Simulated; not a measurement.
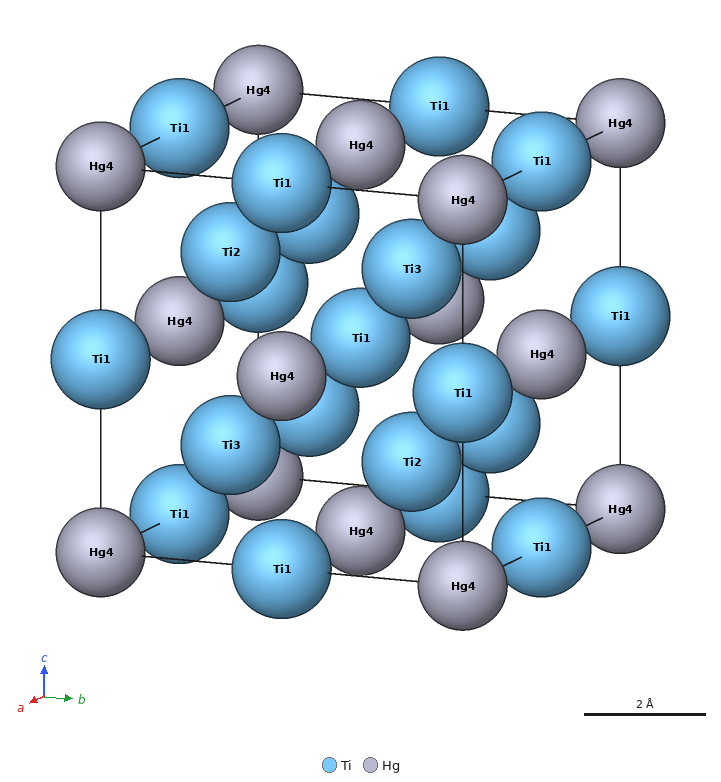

The starting structure (spheres-only view of the cell 4 times as large as that of the calculation, set on its symmetry axes, seen slightly off an axis; atoms are numbered from 1 in the order of the input).

# Run report: Ti3Hg, geometry relaxation

The run: geometry relaxation of Ti3Hg (Fm-3m, 4 atoms in the cell). Method and program: DFT r2SCAN, scalar-relativistic, plane waves, PAW, no spin polarisation.

The structure was made by swapping elements on the sites of another compound; it need not be a known phase. It belongs to a series of runs on one base structure; here: BiF3 (D0_3) type (Fm-3m, No. 225). Figures and captions count atoms from 1; the log counts them from 0 in places.

## The input
```yaml
crystal:
  lattice:
    - [0.0, 3.2672281855, 3.2672281855]
    - [3.2672281855, 0.0, 3.2672281855]
    - [3.2672281855, 3.2672281855, 0.0]
  atoms:
    - { symbol: Ti, position: [0.5, 0.5, 0.5] }
    - { symbol: Ti, position: [0.25, 0.25, 0.25] }
    - { symbol: Ti, position: [0.75, 0.75, 0.75] }
    - { symbol: Hg, position: [0.0, 0.0, 0.0] }
basis:
  ecutwfc: 500
kpoints:
  mp_grid: { grid: [12, 12, 12] }
hamiltonian:
  xc: r2scan
scf:
  occupations: { method: gaussian, width: 0.1 }
output:
  forces: true
  stress: true
  eigenvalues: true
  write_density: true
  write_potential: true
  elf: true
  volumetric_format: npy
relax:
  adjacent_minimum: "off"
  f_tol: 0.01
  max_steps: 80
  cell: { stress_tol: 0.05 }
```

Launched with:
```bash
dft run input.yaml --threads 1 --pin off --max-ram 2560MiB --backend cpu --events-out ev --progress --plain --runs-dir out
```

## What the program printed
```
Engine: dft, x86_64-unknown-linux-gnu
Pseudopotentials: kind: paw
Pseudopotential: Ti, paw, valence charge 12, recommended cutoff 500 eV (meta_gga), Ti.paw
Pseudopotential: Hg, paw, valence charge 20, recommended cutoff 500 eV (meta_gga), Hg.paw
Functional definition: r2SCAN
  parameter k0 = 0.174
  parameter k1 = 0.065
  parameter a1 = 4.9479
  exchange = r2scan_x(k0 = k0, k1 = k1, a1 = a1)
  correlation = r2scan_c
Crystal: 4 atoms, lattice volume = 69.754 Å³
Basis set: ecut = 500 eV, 1807 PW (Γ), exchange–correlation on 144×144×144 points (64 copies of the dense FFT grid, shifted against one another)
Bands: 34, of which v1, the nominal top of the filled ones, is band 28 counted from 1 (27 counted from 0)
Symmetry: 48 space group operations
Space group: Fm-3m (ITA 225), of the structure as read, at distance tolerance 4.1e-5 Å
k-points: 72 of 1728
Non-local potential: Ti, projectors of the file, l = 0: 3, l = 1: 2, l = 2: 3, l = 3: 1
Non-local potential: Hg, projectors of the file, l = 0: 3, l = 1: 2, l = 2: 2, l = 3: 1
PAW form: soft (Blöchl's): semilocal exchange-correlation on the pseudo side does not see the compensation charge
PAW frozen core: Ti, regenerated for the run's functional (the file was generated under x = pbe(κ = 0.804, μ = 0.2195149727645171), c = pbe(β = 0.06672455060314922))
PAW frozen core: Hg, regenerated for the run's functional (the file was generated under x = pbe(κ = 0.804, μ = 0.2195149727645171), c = pbe(β = 0.06672455060314922))
PAW one-centre angular grid: Ti, 590 points (default); XC on 160 Gauss nodes
PAW one-centre angular grid: Hg, 590 points (default); XC on 160 Gauss nodes
Initial density: superposition of atomic densities (neutral atoms: chi_scale 0, normalization atom), corrected by the library's trained network
Initial wavefunctions: pseudopotential atomic-orbital guess
Functional: x = r2scan, c = r2scan; τ floored in thin density (d = 2e-4 eV/Å³)
SCF iter   1: F=—  HF=-21340.545597 eV  |F-HF|=—  |Δ(HF+E_count)|=         —  Δρ=1.73e-2  dr2=3.13e-1  dr2_τ=3.56e-2  ethr=1.77e-3  ⟨swp⟩=4.2  Hψ=7887  notcnv=0
preconditioner: auto → Kerker (q_TF=auto, 2.630 Å⁻¹)  [metal: Δε(μ)=0.010 eV  Ē_g=6.089 eV  σ=0.100 eV  W_gap=0.06  n_scr=14 (ndim 8)  ℏωp=21.8 eV  f_vac=0.000  D(μ)=5.93/eV (n_scr^D=64)]
SCF iter   2: F=—  HF=-21340.577915 eV  |F-HF|=—  |Δ(HF+E_count)|=   3.23e-2  Δρ=7.74e-3  dr2=6.24e-2  dr2_τ=5.98e-3  ethr=5.58e-4  ⟨swp⟩=3.0  Hψ=5016  notcnv=0  defer=24
SCF iter   3: F=—  HF=-21340.580045 eV  |F-HF|=—  |Δ(HF+E_count)|=   2.13e-3  Δρ=8.74e-3  dr2=9.81e-2  dr2_τ=4.91e-3  ethr=1.11e-4  ⟨swp⟩=2.3  Hψ=3506  notcnv=0  defer=24
SCF iter   4: F=—  HF=-21340.574281 eV  |F-HF|=—  |Δ(HF+E_count)|=   5.76e-3  Δρ=2.62e-3  dr2=4.85e-3  dr2_τ=3.52e-4  ethr=1.11e-4  ⟨swp⟩=2.2  Hψ=3349  notcnv=0  defer=24
SCF iter   5: F=—  HF=-21340.575060 eV  |F-HF|=—  |Δ(HF+E_count)|=   7.78e-4  Δρ=5.05e-4  dr2=2.02e-4  dr2_τ=1.04e-5  ethr=8.67e-6  ⟨swp⟩=2.4  Hψ=4004  notcnv=0  defer=24
SCF iter   6: F=—  HF=-21340.575077 eV  |F-HF|=—  |Δ(HF+E_count)|=   1.77e-5  Δρ=1.81e-4  dr2=3.65e-5  dr2_τ=1.02e-6  ethr=3.61e-7  ⟨swp⟩=2.9  Hψ=4271  notcnv=0  defer=24
SCF iter   7: F=—  HF=-21340.575088 eV  |F-HF|=—  |Δ(HF+E_count)|=   1.10e-5  Δρ=3.99e-5  dr2=1.02e-6  dr2_τ=8.28e-8  ethr=6.52e-8  ⟨swp⟩=2.0  Hψ=2851  notcnv=0  defer=24
SCF iter   8: F=-21340.575089 eV  HF=-21340.575089 eV  |F-HF|=2.30e-9  |Δ(HF+E_count)|=   2.94e-7  Δρ=8.74e-6  dr2=5.22e-8  dr2_τ=4.07e-9  ethr=1.79e-10  ⟨swp⟩=7.9  Hψ=15532  notcnv=0
SCF 1 converged in 8 iterations: F = -21340.575089 eV  dr2 = 5.22e-8
  greatest PAW one-centre occupation: 1.002 electrons in one spin orbital (limit 2), on the Hg atom at site 3 (counted from 0), in its partial waves of l = 0
relax step   1: F+E_penalty+E_count = -21340.57508867 eV  Δ(F+E_penalty+E_count) = +0.000e0 eV  max|allowed force component| = 3.007e-17 eV/Å  Δτ_max = 0.0000 Å  P = -0.007 GPa  Ω = 69.754 Å³  (8 SCF iters, dr2 threshold 1.00e-7 eV, accepted)
Initial density: handed on by an earlier stage of this run
Initial wavefunctions: pseudopotential atomic-orbital guess (no wavefunctions were taken with the density)
iter 1 solved again at ethr=1.68e-7 eV; its pass at ethr=3.10e-3 eV (dr2=9.41e-5 eV) is discarded
SCF iter   1: F=—  HF=-21340.575095 eV  |F-HF|=—  |Δ(HF+E_count)|=         —  Δρ=8.77e-6  dr2=5.55e-8  dr2_τ=4.55e-9  ethr=1.68e-7  ⟨swp⟩=3.0  Hψ=13321  notcnv=0
eigensolver tolerance schedule: the retry pair's looser diagonalisation over-reported the residual by 1695.40 of it (diagonalisation noise at 0.10 of the residual, at the tolerance the schedule requests for it); recorded, not acted on — ethr = c·dr2/N_el stays at c = 1.0e-1
preconditioner: auto → Kerker (q_TF=auto, 2.630 Å⁻¹)  [metal: Δε(μ)=0.014 eV  Ē_g=5.793 eV  σ=0.100 eV  W_gap=0.08  n_scr=14 (ndim 8)  ℏωp=21.8 eV  f_vac=0.000  D(μ)=6.89/eV (n_scr^D=88)]
SCF iter   2: F=—  HF=-21340.575089 eV  |F-HF|=—  |Δ(HF+E_count)|=   6.43e-6  Δρ=5.20e-6  dr2=1.63e-8  dr2_τ=1.03e-9  ethr=9.90e-11  ⟨swp⟩=2.6  Hψ=3988  notcnv=0
SCF iter   3: F=—  HF=-21340.575089 eV  |F-HF|=—  |Δ(HF+E_count)|=   8.78e-9  Δρ=4.48e-6  dr2=1.75e-8  dr2_τ=1.01e-9  ethr=2.91e-11  ⟨swp⟩=2.4  Hψ=3421  notcnv=0
SCF iter   4: F=—  HF=-21340.575089 eV  |F-HF|=—  |Δ(HF+E_count)|=   1.30e-9  Δρ=3.62e-6  dr2=1.69e-8  dr2_τ=6.43e-10  ethr=2.91e-11  ⟨swp⟩=2.0  Hψ=2918  notcnv=0
SCF iter   5: F=—  HF=-21340.575089 eV  |F-HF|=—  |Δ(HF+E_count)|=  4.73e-10  Δρ=1.54e-6  dr2=3.08e-9  dr2_τ=2.38e-11  ethr=2.91e-11  ⟨swp⟩=1.8  Hψ=2542  notcnv=0
SCF iter   6: F=—  HF=-21340.575089 eV  |F-HF|=—  |Δ(HF+E_count)|=  1.09e-11  Δρ=3.63e-7  dr2=1.89e-10  dr2_τ=1.16e-12  ethr=5.50e-12  ⟨swp⟩=2.0  Hψ=2660  notcnv=0
SCF iter   7: F=-21340.575089 eV  HF=-21340.575089 eV  |F-HF|=1.09e-11  |Δ(HF+E_count)|=  7.28e-12  Δρ=5.44e-8  dr2=3.16e-12  dr2_τ=1.55e-13  ethr=1.00e-12  ⟨swp⟩=4.0  Hψ=10162  notcnv=0
SCF 2 converged in 7 iterations: F = -21340.575089 eV  dr2 = 3.16e-12
relax step   2: F+E_penalty+E_count = -21340.57508869 eV  Δ(F+E_penalty+E_count) = -1.989e-8 eV  max|allowed force component| = 3.238e-17 eV/Å  Δτ_max = 0.0000 Å  P = -0.007 GPa  Ω = 69.754 Å³  stress off target by 7.16e-3 GPa  SCF on the basis re-selected at this cell (its energy is not comparable with the rows above)  (7 SCF iters)
```

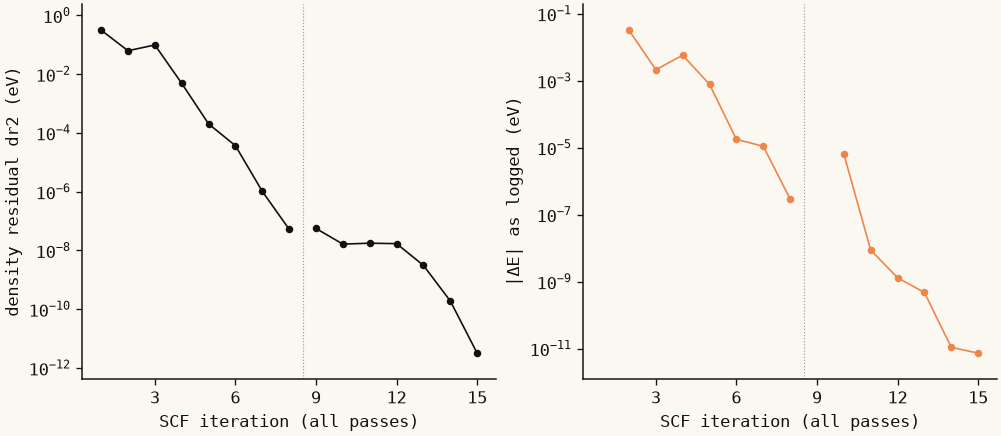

Convergence of the self-consistent field: density residual dr2 and size of the energy change against the SCF iteration. The dotted lines part the SCF passes of the relaxation: geometry steps, rejected trials and re-solves on a re-selected basis. The passes take 8 and 7 iterations.

```
basis re-selected at this cell: Δ(F+E_penalty+E_count) = -1.989e-8 eV, ΔP = +0.000 GPa vs the last step (what re-selecting the basis moved, of the pressure what is left beyond the Pulay correction that the steps carried, after the strain that the cell walked since its last selection, with what the two solves' SCF thresholds leave and, on support functions, any second-order correction that the steps lacked; it is no measure of the basis error at this ecutwfc). This SCF's stress stands 7.16e-3 GPa from its target on what of the cell is left free (relax.cell.stress_tol is 5.00e-2 GPa) and its largest allowed force component is 3.24e-17 eV/Å (relax.f_tol is 1.00e-2 eV/Å): within both
SCF converged after 7 iterations
Free energy (F): -21340.575089 eV
Harris-Foulkes:  -21340.575089 eV  (|F-HF|=1.09e-11)
Internal energy: -21340.540651 eV  (E = F + TS)
E sigma→0 (E₀):  -21340.557870 eV
Entropy (-TS):   -0.034437 eV (-8.609 meV/atom)
Fermi energy:    15.319998 eV
--- Per-component energies (eV) ---
  E_band       = -850.986207
  E_kinetic    = 1422.396078
  E_local      = -4764.227235  (includes V_loc(G=0)·N_el)
  E_nonlocal   = 93.804181
  E_hartree    = 2018.674325
  E_xc         = -488.859311
  E_vxc        = -691.806215  (∫ρ·V_xc dr)
  E_paw        = -13139.064139  (= ΣΔE_a)
  E_vpaw       = -996.577376  (= ΣTr[D̂ρ^β])
  E_aug_tail   = 0.000697  (compensation charges beyond the density's cutoff)
  E_vtau       = 48.075060  (kinetic-family band-sum trace: ∫τ·v_τ [+ j·A + Jᵃ·Aᵃ] dr)
  E_ewald      = -6482.355949
  E_core_change = -0.909299  (= ΣΔE_core)
  E_smearing   = -0.034437  (= −TS)
  E_closure    = 0.000000  (closes the sum)
  Σ components = -21340.575089   (vs F -21340.575089, Δ=0.00e0)
--- Forces (eV/Å), atoms counted from 1 ---
  atom   1  Ti     0.00000000    -0.00000000    -0.00000000
  atom   2  Ti     0.00000000    -0.00000000     0.00000000
  atom   3  Ti     0.00000000     0.00000000    -0.00000000
  atom   4  Hg    -0.00000000    -0.00000000    -0.00000000
  max |Σ_I F_I| component: 5.55e-17 eV/Å
--- Stress (GPa, compression-positive) ---
       -0.007163      -0.000000      -0.000000
       -0.000000      -0.007163       0.000000
       -0.000000      -0.000000      -0.007163
  P = ⅓ Tr σ = -0.0072 GPa (-0.072 kbar)
--- Band table (eV; the first three rows and the last of 72) ---
  k-point 0: bands = ["-102.6397", "-50.4006", "-50.4006", "-50.4006", "-43.8854", "-43.8392", "-43.4245", "-19.1201", "-19.1201", "-19.1201", "-19.0844", "-19.0844", "-19.0844", "-18.6157", "-18.6157", "-18.6157", "6.8073", "7.4033", "7.4033", "7.4143", "7.4143", "7.4143", "13.8304", "13.8304", "13.8304", "14.5320", "14.5320", "15.4334", "15.4334", "15.4334", "18.1952", "18.1952", "18.1952", "18.2624"]
  k-point 1: bands = ["-102.6397", "-50.4006", "-50.4006", "-50.4006", "-43.8842", "-43.8397", "-43.4253", "-19.1339", "-19.1239", "-19.1239", "-19.0820", "-19.0820", "-19.0686", "-18.6183", "-18.6144", "-18.6144", "6.8932", "7.4103", "7.4108", "7.4108", "7.4194", "7.4194", "13.6959", "13.7885", "13.7885", "14.6192", "14.6192", "15.4088", "15.4088", "15.4258", "17.9350", "18.0274", "18.0274", "18.2927"]
  k-point 2: bands = ["-102.6397", "-50.4007", "-50.4006", "-50.4006", "-43.8806", "-43.8413", "-43.4272", "-19.1499", "-19.1324", "-19.1324", "-19.0771", "-19.0771", "-19.0485", "-18.6241", "-18.6106", "-18.6106", "7.1281", "7.4173", "7.4173", "7.4185", "7.4474", "7.4474", "13.3209", "13.7149", "13.7149", "14.8060", "14.8060", "15.3600", "15.3600", "15.3830", "17.3648", "17.7570", "17.7570", "18.2399"]
  k-point 71: bands = ["-102.6397", "-50.4009", "-50.4009", "-50.4007", "-43.8545", "-43.8545", "-43.4397", "-19.2463", "-19.1369", "-19.1343", "-19.1343", "-19.0004", "-18.9998", "-18.6200", "-18.6200", "-18.5785", "7.3482", "7.3482", "7.3963", "7.5246", "7.6120", "9.3329", "12.5478", "12.5478", "13.5600", "14.8609", "14.9317", "14.9317", "15.3297", "16.2711", "16.2711", "16.4140", "17.5006", "17.8488"]
--- Relaxed structure (1 steps of the walk, 1 accepted, 1 SCFs on fresh bases) ---
  F+E_penalty+E_count = -21340.57508869 eV   max|allowed force component| = 3.238e-17 eV/Å   (the final SCF, on the basis selected at the relaxed cell)
  cell:  # Å, volume = 69.7539 Å³
    - [0.0, 3.2672281855, 3.2672281855]
    - [3.2672281855, 0.0, 3.2672281855]
    - [3.2672281855, 3.2672281855, 0.0]
  atoms:
    - { symbol: Ti, position: [0.5, 0.5, 0.5] }
    - { symbol: Ti, position: [0.25, 0.25, 0.25] }
    - { symbol: Ti, position: [0.7499999999999999, 0.7499999999999999, 0.7499999999999999] }
    - { symbol: Hg, position: [0.0, 0.0, 0.0] }
```

## Trajectory as extended XYZ (Å, eV, eV/Å), 2 frames, from step=1 to step=2
```
4
Lattice="0.0000 3.2672 3.2672 3.2672 0.0000 3.2672 3.2672 3.2672 0.0000" Properties=species:S:1:pos:R:3:forces:R:3 step=1 energy=-21340.57509 pressure_GPa=-0.01
Ti    3.2672    3.2672    3.2672    0.0000   0.0000   0.0000
Ti    1.6336    1.6336    1.6336    0.0000   0.0000   0.0000
Ti    4.9008    4.9008    4.9008    0.0000   0.0000   0.0000
Hg    0.0000    0.0000    0.0000    0.0000   0.0000   0.0000
4
Lattice="0.0000 3.2672 3.2672 3.2672 0.0000 3.2672 3.2672 3.2672 0.0000" Properties=species:S:1:pos:R:3:forces:R:3 step=2 energy=-21340.57509 pressure_GPa=-0.01
Ti    3.2672    3.2672    3.2672    0.0000   0.0000   0.0000
Ti    1.6336    1.6336    1.6336    0.0000   0.0000   0.0000
Ti    4.9008    4.9008    4.9008    0.0000   0.0000   0.0000
Hg    0.0000    0.0000    0.0000    0.0000   0.0000   0.0000
```

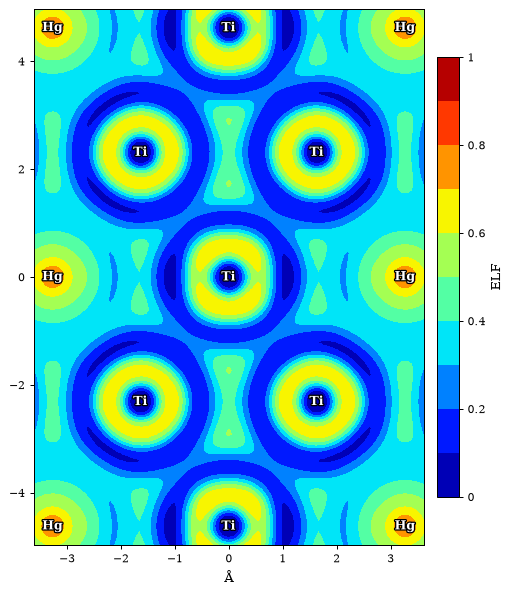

Electron localisation function on the (011) plane of the conventional cell. Ti–Ti (2.83 Å): the ELF is about 0.20 at the midpoint (no localised pair between them). Ti–Hg (2.83 Å): the ELF is about 0.30 at the midpoint (no shared electron pair). The strong features right at Ti and Hg lie inside the PAW spheres (semicore, d or f shells) and say nothing about bonding. The fields are those of the smooth PAW valence density.

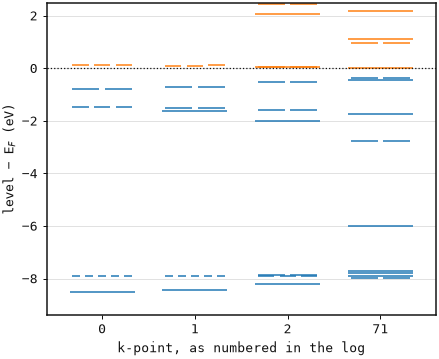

Kohn–Sham levels near the Fermi level (dotted) at the few k-points that the log prints; levels within 0.02 eV of each other stand side by side. The system is metallic on the full mesh.

## Key numbers

| quantity | value |
| --- | --- |
| outcome | converged |
| space group (tolerance 0.01 Å) | Fm-3m (225) |
| electrons treated | 56 |
| free energy | −21340.5751 eV |
| Fermi energy | 15.320 eV |
| gap on the k-point mesh | none (metallic) |
| pressure | −0.01 GPa |
| final volume | 69.75 Å³ |
| largest force (length of the vector) at the end | under 0.001 eV/Å |
| final cell | a = 4.621 Å, b = 4.621 Å, c = 4.621 Å, α = 60.00°, β = 60.00°, γ = 60.00° |
| hardware | 1 thread of AMD EPYC (Zen 3), 24 GiB of memory available, shared host |
| wall time | 34 s |
| peak memory | 0.74 GiB |

## Remarks

Spin–orbit coupling is left out, which matters for Hg.
